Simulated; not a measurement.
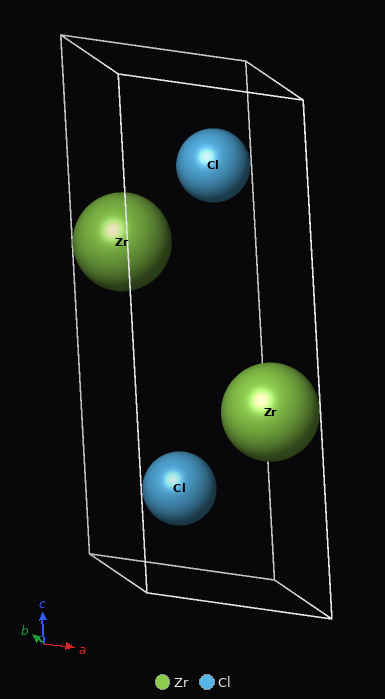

We look at a spheres-only model of the crystal slightly off an axis. The edges of the simulation cell are marked.

```
CELL_PARAMETERS angstrom
3.35933 0.00000 0.00000
-1.67967 2.90927 0.00000
-1.67967 0.96976 8.97298
ATOMIC_POSITIONS crystal
Zr 0.20920 0.79080 0.62760
Zr 0.79080 0.20920 0.37240
Cl 0.39170 0.60830 0.17510
Cl 0.60830 0.39170 0.82490
```

Theory: DFT, PAW plane waves, PBE0. Numerical settings: a basis cut at 420 eV, a 4×4×4 mesh of k-points, Fermi-Dirac smearing of 0.1 eV, no spin polarisation.

> What net charge does each kind of atom have (Bader)?

Zr +0.72 e; Cl -0.72 e.

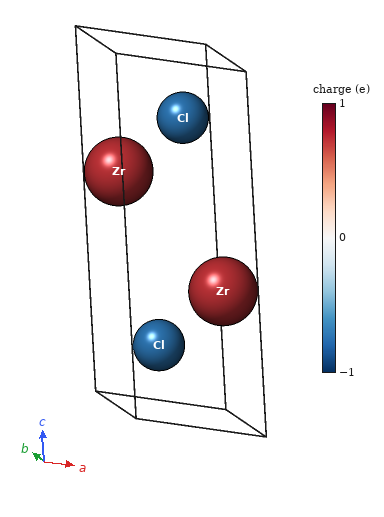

The atoms coloured by those charges.

The model is a generated cell, made by putting these elements into a known structure type (the compound may or may not exist in this form); its atoms and cell weren't optimised. It was run through an electronic-structure code as a DFT input.

At this level of theory the cell isn't at rest (compressed, at 4 GPa and force components up to 1.3 eV/Å), so its distances can differ from those at equilibrium, the more so the softer the solid.

Time and hardware: the run behind this (4 atoms in its input) took 39 s of wall time on 2 threads (processor not recorded). The program was a development build.
